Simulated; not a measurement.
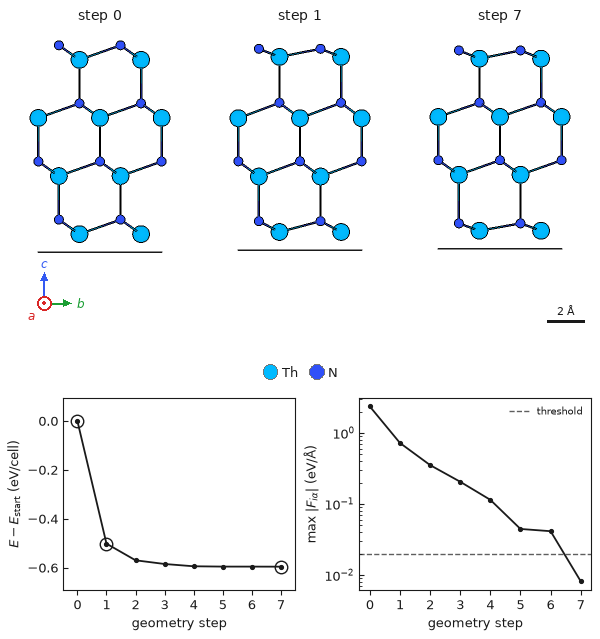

Frames of a relaxation of a slab of composition ThN (cut from the F-43m phase), marked on the history of the run. The picture is a ball-and-stick view of the 2 × 2 repeat of the cell, outlined in the plane, without the vacuum, seen along the a axis.

The slab is the (1 1 1) face of ThN.

Method: DFT PBE, scalar-relativistic, plane waves, PAW. Set-up: plane-wave cutoff 420 eV; k-point mesh 9 × 9 × 1; occupations gaussian; smearing width 0.1 eV; no spin polarisation; dipole correction; atoms relaxed in a fixed cell; force threshold 0.02 eV/Å; at most 60 steps.

### Describe the path.

An N atom moves most relative to the layer's centre: 0.28 Å along the normal (−c). Largest moves by element: N 0.28 Å, Th 0.19 Å. The cell doesn't change. Among the contacts that change: N–Th 2.407 → 2.684 Å, N–Th 2.407 → 2.314 Å, N–Th 2.407 → 2.434 Å, N–Th 2.407 → 2.392 Å. Among the angles between lasting bonds that change: Th–N–Th 109.5° → 100.1°, N–Th–N 109.5° → 101.3°, Th–N–Th 109.5° → 117.0°. After 7 geometry steps the energy has fallen by 0.595 eV per cell of the calculation. The largest force component goes from 2.4 to 0.0082 eV/Å. From step 0 to 1: an N atom moves most (0.19 Å), energy −0.501 eV per cell of the calculation. From step 1 to 7: an N atom moves most (0.12 Å), energy −94.2 meV per cell of the calculation.

The PBE relaxation behind this (8 atoms in its input) took 2.1 min of wall time on 2 threads of Arm Neoverse V1, with a peak memory of 0.59 GiB. The command was `dft run input.yaml --threads 2 --pin off --max-ram 4096MiB --backend cpu --events-out ev --progress --plain --runs-dir out`. The host was shared, so the time is rough. The program was a development build.
